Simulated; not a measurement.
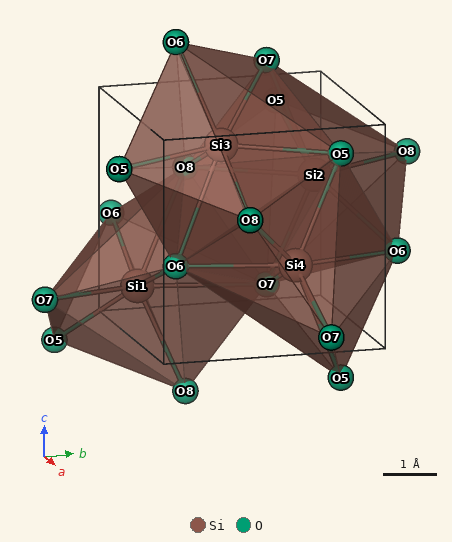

Fig. 1: The input geometry of run A (polyhedral view of the cell of the calculation, seen slightly off an axis; polyhedra are completed across the faces of the cell; atoms are numbered from 1 in the order of the input).

## Two runs on SiO

System: SiO (P2₁3, 8 atoms in the cell).
Method of run A: DFT PBE, scalar-relativistic, plane waves, PAW, no spin polarisation.

The structure was made by swapping elements on the sites of another compound; it need not be a known phase. Text and figures count atoms from 1; the logs count them from 0 in places.

**Input file, run A**
```yaml
crystal:
  lattice:
    - [4.3584736334, 0.0, 0.0]
    - [0.0, 4.3584736334, 0.0]
    - [0.0, 0.0, 4.3584736334]
  atoms:
    - { symbol: Si, position: [0.134, 0.134, 0.134] }
    - { symbol: Si, position: [0.366, 0.866, 0.634] }
    - { symbol: Si, position: [0.634, 0.366, 0.866] }
    - { symbol: Si, position: [0.866, 0.634, 0.366] }
    - { symbol: O, position: [0.8445, 0.8445, 0.8445] }
    - { symbol: O, position: [0.6555, 0.1555, 0.3445] }
    - { symbol: O, position: [0.3445, 0.6555, 0.1555] }
    - { symbol: O, position: [0.1555, 0.3445, 0.6555] }
basis:
  ecutwfc: 420
kpoints:
  mp_grid: { grid: [4, 4, 4] }
hamiltonian:
  xc: pbe
scf:
  occupations: { method: gaussian, width: 0.1 }
  lower_state_search: "off"
output:
  forces: true
  stress: true
  eigenvalues: true
```

Launched with:
```bash
dft run input.yaml --threads 1 --pin off --max-ram 2560MiB --backend cpu --events-out ev --progress --plain --runs-dir out
```

Hardware: 1 thread of Intel Xeon (Granite Rapids), 192 GiB of memory available, shared host.

**Output, shortened to warnings, some set-up lines, iterations and results (run A)**
```
Basis set: ecut = 420 eV, 1647 PW (Γ), exchange–correlation on 60×60×60 points (8 copies of the dense FFT grid, shifted against one another)
Symmetry: 12 space group operations
k-points: 11 of 64 (time reversal used)
Initial density: superposition of atomic densities (neutral atoms: chi_scale 0, normalization atom), corrected by the library's trained network
[...]
SCF iter   1: F=—  HF=-4803.141424 eV  |F-HF|=—  |Δ(HF+E_count)|=         —  Δρ=1.05e-2  dr2=1.18e-1  ethr=1.77e-3  ⟨swp⟩=5.3  Hψ=1443  notcnv=0  defer=1
SCF iter   2: F=—  HF=-4803.126506 eV  |F-HF|=—  |Δ(HF+E_count)|=   1.49e-2  Δρ=4.92e-3  dr2=3.07e-2  ethr=2.96e-4  ⟨swp⟩=1.1  Hψ=397  notcnv=0  defer=4
SCF iter   3: F=—  HF=-4803.120836 eV  |F-HF|=—  |Δ(HF+E_count)|=   5.67e-3  Δρ=1.01e-3  dr2=1.54e-3  ethr=7.68e-5  ⟨swp⟩=2.1  Hψ=439  notcnv=0  defer=4
SCF iter   4: F=—  HF=-4803.120443 eV  |F-HF|=—  |Δ(HF+E_count)|=   3.93e-4  Δρ=1.80e-4  dr2=1.90e-5  ethr=3.84e-6  ⟨swp⟩=2.3  Hψ=457  notcnv=0  defer=4
SCF iter   5: F=—  HF=-4803.120688 eV  |F-HF|=—  |Δ(HF+E_count)|=   2.45e-4  Δρ=4.99e-5  dr2=1.96e-6  ethr=4.75e-8  ⟨swp⟩=2.5  Hψ=513  notcnv=0  defer=4
SCF iter   6: F=-4803.120688 eV  HF=-4803.120688 eV  |F-HF|=1.90e-8  |Δ(HF+E_count)|=   6.47e-7  Δρ=7.69e-6  dr2=4.15e-8  ethr=2.50e-10  ⟨swp⟩=7.2  Hψ=1593  notcnv=0
SCF 1 converged in 6 iterations: F = -4803.120688 eV  dr2 = 4.15e-8
SCF converged after 6 iterations
Free energy (F): -4803.120688 eV
Harris-Foulkes:  -4803.120688 eV  (|F-HF|=1.90e-8)
Internal energy: -4803.104419 eV  (E = F + TS)
E sigma→0 (E₀):  -4803.112554 eV
Entropy (-TS):   -0.016269 eV (-2.034 meV/atom)
Fermi energy:    9.975142 eV
--- Per-component energies (eV) ---
  E_band       = 106.779648
  E_kinetic    = 855.876540
  E_local      = -1308.253991  (includes V_loc(G=0)·N_el)
  E_nonlocal   = 293.842191
  E_hartree    = 487.607963
  E_xc         = -517.362971
  E_vxc        = -565.465976  (∫ρ·V_xc dr)
  E_paw        = -2675.240655  (= ΣΔE_a)
  E_vpaw       = -144.448950  (= ΣTr[D̂ρ^β])
  E_aug_tail   = 0.009353  (compensation charges beyond the density's cutoff)
  E_ewald      = -1939.582848
  E_smearing   = -0.016269  (= −TS)
  E_closure    = 0.000000  (closes the sum)
  Σ components = -4803.120688   (vs F -4803.120688, Δ=0.00e0)
--- Forces (eV/Å), atoms counted from 1 ---
  atom   1  Si    -0.54734588    -0.54734588    -0.54734588
  atom   2  Si     0.54734588     0.54734588    -0.54734588
  atom   3  Si    -0.54734588     0.54734588     0.54734588
  atom   4  Si     0.54734588    -0.54734588     0.54734588
  atom   5  O      0.49039216     0.49039216     0.49039216
  atom   6  O     -0.49039216    -0.49039216     0.49039216
  atom   7  O      0.49039216    -0.49039216    -0.49039216
  atom   8  O     -0.49039216     0.49039216    -0.49039216
  max |Σ_I F_I| component: 5.55e-16 eV/Å
--- Stress (GPa, compression-positive) ---
        2.637017      -0.000000       0.000000
       -0.000000       2.637017      -0.000000
        0.000000       0.000000       2.637017
  P = ⅓ Tr σ = 2.6370 GPa (26.370 kbar)
```

For run B the input was changed thus:
```diff
-    - { symbol: O, position: [0.8445, 0.8445, 0.8445] }
-    - { symbol: O, position: [0.6555, 0.1555, 0.3445] }
-    - { symbol: O, position: [0.3445, 0.6555, 0.1555] }
-    - { symbol: O, position: [0.1555, 0.3445, 0.6555] }
+    - { symbol: O, position: [0.8445, 0.8445, 0.8445], spin: 1.0 }
+    - { symbol: O, position: [0.6555, 0.1555, 0.3445], spin: 1.0 }
+    - { symbol: O, position: [0.3445, 0.6555, 0.1555], spin: 1.0 }
+    - { symbol: O, position: [0.1555, 0.3445, 0.6555], spin: 1.0 }
+  populations: true
+magnetization:
+  spin_polarized: true
```

Predict how the results change.

The energy is the same within 0.01 meV per atom. With spin allowed, the absolute moment of the cell comes to 0.00 μB. The SCF takes 16 iterations against 6. The two runs start from different initial densities, which also moves the count.

**Output, shortened to warnings, some set-up lines, iterations and results (run B)**
```
WARN: the starting moments were not kept: the SCF closed with an absolute magnetisation of 1.1e-5 μB, where they sum to 4 μB in size (4 sites). That is at most 0.1 of that sum. Measured as dr2_m measures the in/out step, that magnetisation stands 1.1e-11 eV from none, at or under the dr2_threshold of 1.0e-7 eV: it is no larger than a step whose dr2_m would equal this threshold. The system may …
Basis set: ecut = 420 eV, 1647 PW (Γ), exchange–correlation on 60×60×60 points (8 copies of the dense FFT grid, shifted against one another)
Symmetry: 12 space group operations
k-points: 11 of 64 (time reversal used)
Initial density: superposition of atomic densities (chi_scale 0.1, normalization cell, long waves kept (reshape's long-wave potential 0.01 eV rms))
[...]
SCF iter   1: F=—  HF=-4802.236330 eV  |F-HF|=—  |Δ(HF+E_count)|=         —  Δρ=5.34e-2 (↑4.22e-2 ↓5.34e-2)  dr2=7.01e-1  dr2_m=1.57e0  M=0.912 μB ∫|m|=1.352 μB  β_m=0.30  …
SCF iter   2: F=—  HF=-4802.575113 eV  |F-HF|=—  |Δ(HF+E_count)|=   3.39e-1  Δρ=3.82e-2 (↑3.51e-2 ↓3.82e-2)  dr2=3.18e-1  dr2_m=9.23e-1  M=0.826 μB ∫|m|=1.187 μB  β_m=0.30  …
SCF iter   3: F=—  HF=-4802.778849 eV  |F-HF|=—  |Δ(HF+E_count)|=   2.04e-1  Δρ=3.01e-2 (↑3.01e-2 ↓2.50e-2)  dr2=5.43e-2  dr2_m=5.60e-1  M=0.727 μB ∫|m|=1.036 μB  β_m=0.30  …
SCF iter   4: F=—  HF=-4802.900418 eV  |F-HF|=—  |Δ(HF+E_count)|=   1.22e-1  Δρ=2.42e-2 (↑2.09e-2 ↓2.42e-2)  dr2=1.04e-2  dr2_m=3.85e-1  M=0.552 μB ∫|m|=0.849 μB  β_m=0.30  …
SCF iter   5: F=—  HF=-4802.977867 eV  |F-HF|=—  |Δ(HF+E_count)|=   7.74e-2  Δρ=1.83e-2 (↑1.79e-2 ↓1.83e-2)  dr2=1.03e-3  dr2_m=2.48e-1  M=0.468 μB ∫|m|=0.725 μB  β_m=0.30  …
[... 7 lines ...]
SCF iter  13: F=—  HF=-4803.120677 eV  |F-HF|=—  |Δ(HF+E_count)|=   6.07e-5  Δρ=6.46e-5 (↑6.46e-5 ↓6.35e-5)  dr2=8.75e-7  dr2_m=2.80e-6  M=0.005 μB ∫|m|=0.007 μB  β_m=0.91  …
SCF iter  14: F=—  HF=-4803.120688 eV  |F-HF|=—  |Δ(HF+E_count)|=   1.01e-5  Δρ=1.59e-5 (↑1.59e-5 ↓1.44e-5)  dr2=9.66e-9  dr2_m=1.70e-7  M=0.001 μB ∫|m|=0.002 μB  β_m=0.96  …
SCF iter  15: F=-4803.120688 eV  HF=-4803.120688 eV  |F-HF|=6.49e-9  |Δ(HF+E_count)|=   6.89e-7  Δρ=2.18e-6 (↑2.18e-6 ↓1.81e-6)  dr2=3.17e-10  dr2_m=2.96e-9  M=0.000 μB …
SCF iter  16: F=-4803.120688 eV  HF=-4803.120688 eV  |F-HF|=2.09e-11  |Δ(HF+E_count)|=   1.21e-8  Δρ=1.53e-7 (↑1.53e-7 ↓1.15e-7)  dr2=1.19e-11  dr2_m=1.05e-11  M=0.000 μB …
SCF 1 converged in 16 iterations: F = -4803.120688 eV  dr2 = 1.19e-11
SCF converged after 16 iterations
Magnetization: 0.0000 μB (20.0000 up, 20.0000 down)
Absolute magnetization: 0.0000 μB (∫|ρ↑−ρ↓|, with the PAW one-centre terms)
Spin contamination: 0.0000 ħ² per cell (⟨S²⟩ above its minimum at these occupations)
Per-site moments (μB) at R_I (Å): [(1.7961954901873223e-7, 0.9015038200971859), (1.7961954913354922e-7, 0.9015038200971859), (1.7961954908318535e-7, 0.9015038200971859), (1.7961954906778682e-7, 0.9015038200971859), (9.091589094576759e-7, 0.9015038200971859), (9.091589093367117e-7, …
Free energy (F): -4803.120688 eV
Harris-Foulkes:  -4803.120688 eV  (|F-HF|=2.09e-11)
Internal energy: -4803.104419 eV  (E = F + TS)
E sigma→0 (E₀):  -4803.112554 eV
Entropy (-TS):   -0.016269 eV (-2.034 meV/atom)
Fermi energy:    9.975113 eV
--- Per-component energies (eV) ---
  E_band       = 106.778118
  E_kinetic    = 855.877738
  E_local      = -1308.258240  (includes V_loc(G=0)·N_el)
  E_nonlocal   = 293.842795
  E_hartree    = 487.610956
  E_xc         = -517.363098
  E_vxc        = -565.466129  (∫ρ·V_xc dr)
  E_paw        = -2675.241075  (= ΣΔE_a)
  E_vpaw       = -144.449373  (= ΣTr[D̂ρ^β])
  E_aug_tail   = 0.009353  (compensation charges beyond the density's cutoff)
  E_ewald      = -1939.582848
  E_smearing   = -0.016269  (= −TS)
  E_closure    = -0.000000  (closes the sum)
  Σ components = -4803.120688   (vs F -4803.120688, Δ=0.00e0)
--- Forces (eV/Å), atoms counted from 1 ---
  atom   1  Si    -0.54734902    -0.54734902    -0.54734902
  atom   2  Si     0.54734902     0.54734902    -0.54734902
  atom   3  Si    -0.54734902     0.54734902     0.54734902
  atom   4  Si     0.54734902    -0.54734902     0.54734902
  atom   5  O      0.49038928     0.49038928     0.49038928
  atom   6  O     -0.49038928    -0.49038928     0.49038928
  atom   7  O      0.49038928    -0.49038928    -0.49038928
  atom   8  O     -0.49038928     0.49038928    -0.49038928
  max |Σ_I F_I| component: 3.89e-16 eV/Å
--- Stress (GPa, compression-positive) ---
        2.637278      -0.000000       0.000000
       -0.000000       2.637278       0.000000
        0.000000       0.000000       2.637278
  P = ⅓ Tr σ = 2.6373 GPa (26.373 kbar)
--- Löwdin populations: 8 sites ---
  site symbol       q [e]    m [muB]
     0     Si      3.2253     0.0000
     1     Si      3.2253     0.0000
     2     Si      3.2253     0.0000
     3     Si      3.2253     0.0000
     4      O      6.6288     0.0000
     5      O      6.6288     0.0000
     6      O      6.6288     0.0000
     7      O      6.6288     0.0000
  spilling = 0.014584 (of n_electrons = 40.000000)
```

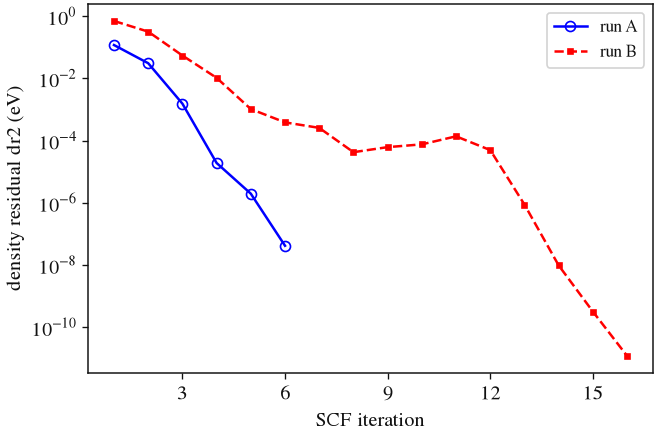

Fig. 2: Convergence of the two runs: density residual dr2 against the SCF iteration. Run A takes 6 iterations in all, and run B takes 16.

**The two runs side by side**

| quantity | run A | run B |
| --- | --- | --- |
| outcome | converged | converged |
| free energy per atom (eV) | −600.3901 | −600.3901 |
| energy per atom, smearing taken to zero (eV) | −600.3891 | −600.3891 |
| gap on the mesh (eV) | 0.00 | 0.00 |
| pressure (GPa) | 2.64 | 2.64 |
| largest force (eV/Å) | 0.948 | 0.948 |
| SCF iterations | 6 | 16 |
| irreducible k-points | 11 | 11 |
| plane waves at Γ | 1647 | 1647 |
| net moment of the cell (μB) | – | 0.00 |
| absolute moment of the cell (μB) | – | 0.00 |
| wall time (shared host) | 1.1 s | 4.5 s |

For run B: Warnings: starting moments were lost or changed.
